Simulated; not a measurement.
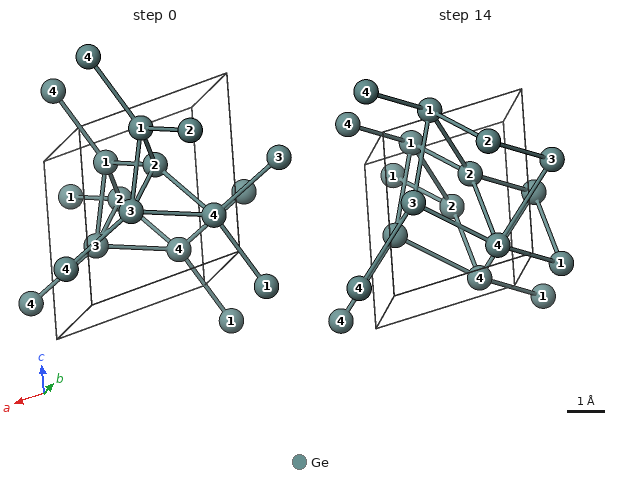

The structure of a crystal of Ge (a generated structure, set up in C2) (coarse preliminary run) before (left) and after (right) a relaxation, at one scale.

Style: ball-and-stick. Shown: the cell of the calculation, repeated 1 × 2 × 1 with one cell outlined, from a free direction.

Computed with an electronic-structure code, DFT PBE, scalar-relativistic, plane waves, PAW. Set-up: plane-wave cutoff 420 eV; k-point mesh 4 × 4 × 4; occupations gaussian; smearing width 0.1 eV; no spin polarisation; cell and atoms relaxed; force threshold 0.04 eV/Å; at most 70 steps.

> Describe what moved and what it gained.

The largest moves relative to the cell, 0.95 Å, are those of Ge1 and Ge4. Ge4 goes roughly along [1 0 −2]. Cell: a = b 4.372 → 4.083 Å (−6.6 %), c 5.645 → 5.202 Å (−7.8 %), γ 101.1° → 90.4°. Volume −16.3 %. Among the contacts that change: Ge1–Ge3 4.139 → 2.725 Å, Ge2–Ge3 3.818 → 2.743 Å, Ge2–Ge3 (another image) 2.266 → 3.177 Å, Ge1–Ge2 2.428 → 2.808 Å. Near contacts open: Ge2–Ge3 (2.27 → 3.18 Å). Bond angles that change, for instance: Ge3–Ge1–Ge4 137.8° → 81.1°, Ge2–Ge1–Ge2 129.3° → 94.0°, Ge2–Ge1–Ge3 100.4° → 65.3°. The space group (tolerance 0.01 Å) goes from C2 (No. 5) to C2/c (No. 15). The energy falls by 1.816 eV per cell of the calculation in 11 accepted moves (14 points after the start). The largest force component goes from 3.3 to 0.0041 eV/Å. The pressure goes from 11.25 to 0.06 GPa. The line search rejected the trial steps at points 10, 12 of the run, counted from 0. At 1 point the geometry stayed and the basis and grid were re-selected for the new cell (energy shift of 2.2 meV per cell of the calculation at most each time). The run took 3.6 min on 1 thread of Intel(R) Xeon(R) Processor @ 2.50GHz (Skylake/Cascade Lake), with other jobs on the host, peak memory 0.37 GiB.
